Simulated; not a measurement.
## ZnSe: one change and its effect

System: ZnSe (F-43m, 2 atoms in the cell).
Method of run A: DFT, PBEsol, all-electron LAPW, no spin polarisation.

Text and figures count atoms from 1; the logs count them from 0 in places.

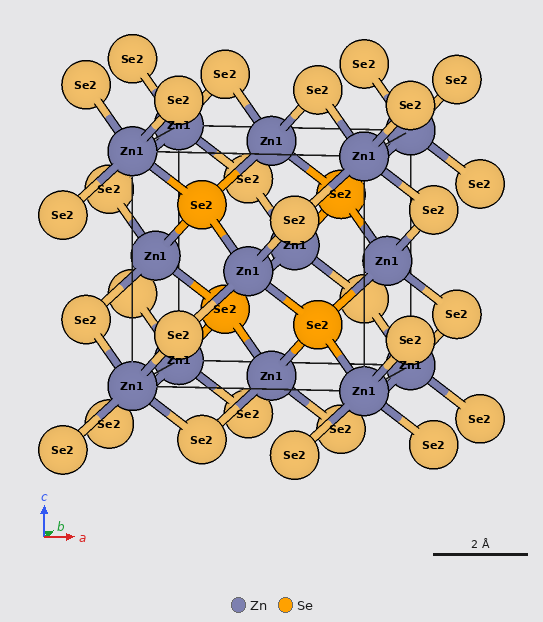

Fig. 1: The structure (ball-and-stick view of the cell 4 times as large as that of the calculation, set on its symmetry axes, seen slightly off an axis; neighbours outside the cell are drawn fainter; atoms are numbered from 1 in the order of the input). An atom can appear more than once, as a periodic image.

Input, run A:
```yaml
crystal:
  lattice:
    - [0.0, 2.5246619006, 2.5246619006]
    - [2.5246619006, 0.0, 2.5246619006]
    - [2.5246619006, 2.5246619006, 0.0]
  atoms:
    - { symbol: Zn, position: [0.0, 0.0, 0.0] }
    - { symbol: Se, position: [0.25, 0.25, 0.25] }
kpoints:
  mp_grid: { grid: [11, 11, 11] }
scf:
  occupations: { method: fermi_dirac, width: 0.08 }
  convergence: { dr2_threshold: 1.0e-11 }
hamiltonian:
  xc: pbesol
  pseudopotentials: { kind: all_electron, lapw: { basis_error: 0.001 } }
output:
  forces: true
  stress: true
  eigenvalues: true
  populations: true
```

Launched with:
```bash
dft run input.yaml --threads 1 --pin off --max-ram 2048MiB --backend cpu --events-out ev --progress --plain --runs-dir out
```

Hardware: 1 thread of Arm Neoverse V1, 112 GiB of memory available, shared host.

Output, shortened to warnings, some set-up lines, iterations and results (run A):
```
Basis set: ecut = 414.9330638483136 eV, 609 PW (Γ), exchange–correlation at level 2
Symmetry: 24 space group operations
k-points: 56 of 1331 (time reversal used)
Initial density: superposition of atomic densities (chi_scale 0.1, normalization cell, long waves kept (reshape's long-wave potential 0.00 eV rms))
[...]
SCF iter   1: F=—  HF=-114916.148593 eV  |F-HF|=—  |Δ(HF+E_count)|=         —  Δρ=4.11e-2  dr2=6.60e-1  ethr=1.50e-3  ⟨swp⟩=2.0  Hψ=9474  notcnv=0
SCF iter   2: F=—  HF=-114915.938256 eV  |F-HF|=—  |Δ(HF+E_count)|=   2.10e-1  Δρ=1.39e-2  dr2=6.42e-2  ethr=1.46e-4  ⟨swp⟩=2.0  Hψ=7563  notcnv=0
SCF iter   3: F=—  HF=-114915.775433 eV  |F-HF|=—  |Δ(HF+E_count)|=   1.63e-1  Δρ=9.67e-3  dr2=2.28e-2  ethr=1.46e-4  ⟨swp⟩=3.0  Hψ=4785  notcnv=0
SCF iter   4: F=—  HF=-114915.765480 eV  |F-HF|=—  |Δ(HF+E_count)|=         —  Δρ=3.12e-3  dr2=2.12e-3  ethr=5.19e-5  ⟨swp⟩=2.0  Hψ=4145  notcnv=0
SCF iter   5: F=—  HF=-114915.765108 eV  |F-HF|=—  |Δ(HF+E_count)|=   3.72e-4  Δρ=4.36e-4  dr2=2.74e-5  ethr=4.82e-6  ⟨swp⟩=2.0  Hψ=4144  notcnv=0
SCF iter   6: F=—  HF=-114915.765096 eV  |F-HF|=—  |Δ(HF+E_count)|=   1.14e-5  Δρ=8.57e-5  dr2=1.22e-6  ethr=6.23e-8  ⟨swp⟩=2.0  Hψ=4144  notcnv=0
SCF iter   7: F=—  HF=-114915.765098 eV  |F-HF|=—  |Δ(HF+E_count)|=   1.42e-6  Δρ=7.53e-6  dr2=1.02e-8  ethr=2.77e-9  ⟨swp⟩=3.0  Hψ=4325  notcnv=0
SCF iter   8: F=—  HF=-114915.765098 eV  |F-HF|=—  |Δ(HF+E_count)|=   6.56e-9  Δρ=1.04e-6  dr2=2.64e-10  ethr=2.32e-11  ⟨swp⟩=3.0  Hψ=4433  notcnv=0
SCF iter   9: F=-114915.765098 eV  HF=-114915.765098 eV  |F-HF|=2.91e-11  |Δ(HF+E_count)|=  2.04e-10  Δρ=1.16e-7  dr2=2.38e-12  ethr=3.27e-12 (applied; sched 1.00e-12)  …
SCF 1 converged in 9 iterations: F = -114915.765098 eV  dr2 = 2.38e-12
SCF converged after 9 iterations
Free energy (F): -114915.765098 eV
Harris-Foulkes:  -114915.765098 eV  (|F-HF|=2.91e-11)
Internal energy: -114915.765098 eV  (E = F + TS)
E sigma→0 (E₀):  -114915.765098 eV
Entropy (-TS):   -0.000000 eV (-0.000 meV/atom)
Fermi energy:    15.170140 eV
--- Per-component energies (eV) ---
  E_band       = -2023.277127
  E_kinetic    = 117395.508407
  E_xc         = -4267.314474
  E_electrostatic = -228043.959031  (all electrons and nuclei)
  E_smearing   = -0.000000  (= −TS)
  E_closure    = 0.000000  (closes the sum)
  E_atoms      = -114910.299036  (free atoms, spherical and without spin; not in F)
  Σ components = -114915.765098   (vs F -114915.765098, Δ=0.00e0)
  Basis errors (estimates in eV, not in F): energy 4.4e-4 per atom: plane waves 4.0e-4 (2.3e-4 summed), levels above the bands 3.2e-54, relativity 2.4e-8, radial functions 4.5e-5, core shells 7.2e-10; eigenvalues (radial functions only) 1.1e-6; not estimated: angular momenta, meshes, grids; target …
--- Forces (eV/Å), atoms counted from 1 ---
  atom   1  Zn    -0.00000000     0.00000000     0.00000000
  atom   2  Se     0.00000000    -0.00000000    -0.00000000
  max |Σ_I F_I| component: 1.62e-17 eV/Å
--- Stress (GPa, compression-positive) ---
       45.093566      -0.000000      -0.000000
       -0.000000      45.093566       0.000000
       -0.000000       0.000000      45.093566
  P = ⅓ Tr σ = 45.0936 GPa (450.936 kbar)
--- Löwdin populations: 2 sites ---
  site symbol       q [e]
     0     Zn     28.6814
     1     Se     35.0529
  spilling = 0.004150 (of n_electrons = 64.000000)
```

The input of run B differs as follows (lines with − go, lines with + come):
```diff
-  convergence: { dr2_threshold: 1.0e-11 }
```

How does run B compare with run A?

Both reach the same energy, so the change doesn't alter the result. The SCF takes 7 iterations against 9.

Output, shortened to warnings, some set-up lines, iterations and results (run B):
```
Basis set: ecut = 414.9330638483136 eV, 609 PW (Γ), exchange–correlation at level 2
Symmetry: 24 space group operations
k-points: 56 of 1331 (time reversal used)
Initial density: superposition of atomic densities (chi_scale 0.1, normalization cell, long waves kept (reshape's long-wave potential 0.00 eV rms))
[...]
SCF iter   1: F=—  HF=-114916.148593 eV  |F-HF|=—  |Δ(HF+E_count)|=         —  Δρ=4.11e-2  dr2=6.60e-1  ethr=1.50e-3  ⟨swp⟩=2.0  Hψ=9474  notcnv=0
SCF iter   2: F=—  HF=-114915.938256 eV  |F-HF|=—  |Δ(HF+E_count)|=   2.10e-1  Δρ=1.39e-2  dr2=6.42e-2  ethr=1.46e-4  ⟨swp⟩=2.0  Hψ=7563  notcnv=0
SCF iter   3: F=—  HF=-114915.775433 eV  |F-HF|=—  |Δ(HF+E_count)|=   1.63e-1  Δρ=9.67e-3  dr2=2.28e-2  ethr=1.46e-4  ⟨swp⟩=3.0  Hψ=4785  notcnv=0
SCF iter   4: F=—  HF=-114915.765480 eV  |F-HF|=—  |Δ(HF+E_count)|=         —  Δρ=3.12e-3  dr2=2.12e-3  ethr=5.19e-5  ⟨swp⟩=2.0  Hψ=4145  notcnv=0
SCF iter   5: F=—  HF=-114915.765108 eV  |F-HF|=—  |Δ(HF+E_count)|=   3.72e-4  Δρ=4.36e-4  dr2=2.74e-5  ethr=4.82e-6  ⟨swp⟩=2.0  Hψ=4144  notcnv=0
SCF iter   6: F=—  HF=-114915.765096 eV  |F-HF|=—  |Δ(HF+E_count)|=   1.14e-5  Δρ=8.57e-5  dr2=1.22e-6  ethr=6.23e-8  ⟨swp⟩=2.0  Hψ=4144  notcnv=0
SCF iter   7: F=-114915.765098 eV  HF=-114915.765098 eV  |F-HF|=8.37e-9  |Δ(HF+E_count)|=   1.42e-6  Δρ=7.53e-6  dr2=1.02e-8  ethr=2.77e-9  ⟨swp⟩=3.0  Hψ=4325  notcnv=0
SCF 1 converged in 7 iterations: F = -114915.765098 eV  dr2 = 1.02e-8
SCF converged after 7 iterations
Free energy (F): -114915.765098 eV
Harris-Foulkes:  -114915.765098 eV  (|F-HF|=8.37e-9)
Internal energy: -114915.765097 eV  (E = F + TS)
E sigma→0 (E₀):  -114915.765098 eV
Entropy (-TS):   -0.000000 eV (-0.000 meV/atom)
Fermi energy:    15.170126 eV
--- Per-component energies (eV) ---
  E_band       = -2023.272951
  E_kinetic    = 117395.491004
  E_xc         = -4267.313124
  E_electrostatic = -228043.942977  (all electrons and nuclei)
  E_smearing   = -0.000000  (= −TS)
  E_closure    = 0.000000  (closes the sum)
  E_atoms      = -114910.299036  (free atoms, spherical and without spin; not in F)
  Σ components = -114915.765098   (vs F -114915.765098, Δ=0.00e0)
  Basis errors (estimates in eV, not in F): energy 4.4e-4 per atom: plane waves 4.0e-4 (2.3e-4 summed), levels above the bands 3.2e-54, relativity 2.4e-8, radial functions 4.5e-5, core shells 7.2e-10; eigenvalues (radial functions only) 1.1e-6; not estimated: angular momenta, meshes, grids; target …
--- Forces (eV/Å), atoms counted from 1 ---
  atom   1  Zn    -0.00000000     0.00000000     0.00000000
  atom   2  Se     0.00000000    -0.00000000    -0.00000000
  max |Σ_I F_I| component: 1.39e-17 eV/Å
--- Stress (GPa, compression-positive) ---
       45.093493      -0.000000      -0.000000
       -0.000000      45.093493       0.000000
       -0.000000       0.000000      45.093493
  P = ⅓ Tr σ = 45.0935 GPa (450.935 kbar)
--- Löwdin populations: 2 sites ---
  site symbol       q [e]
     0     Zn     28.6814
     1     Se     35.0530
  spilling = 0.004150 (of n_electrons = 64.000000)
```

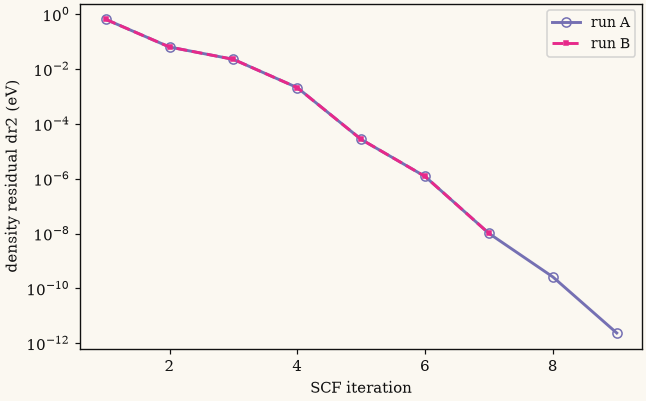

Fig. 2: Convergence of the two runs: density residual dr2 against the SCF iteration. Run A takes 9 iterations in all, and run B takes 7.

The two runs side by side:

| quantity | run A | run B |
| --- | --- | --- |
| outcome | converged | converged |
| free energy per atom (eV) | −57457.8825 | −57457.8825 |
| pressure (GPa) | 45.09 | 45.09 |
| largest force (eV/Å) | 0.000 | 0.000 |
| SCF iterations | 9 | 7 |
| irreducible k-points | 56 | 56 |
| plane waves at Γ | 609 | 609 |
| wall time (shared host) | 45 s | 38 s |

For both runs: The cell is under a pressure of 45 GPa at this level, so it is not at its volume of zero pressure.
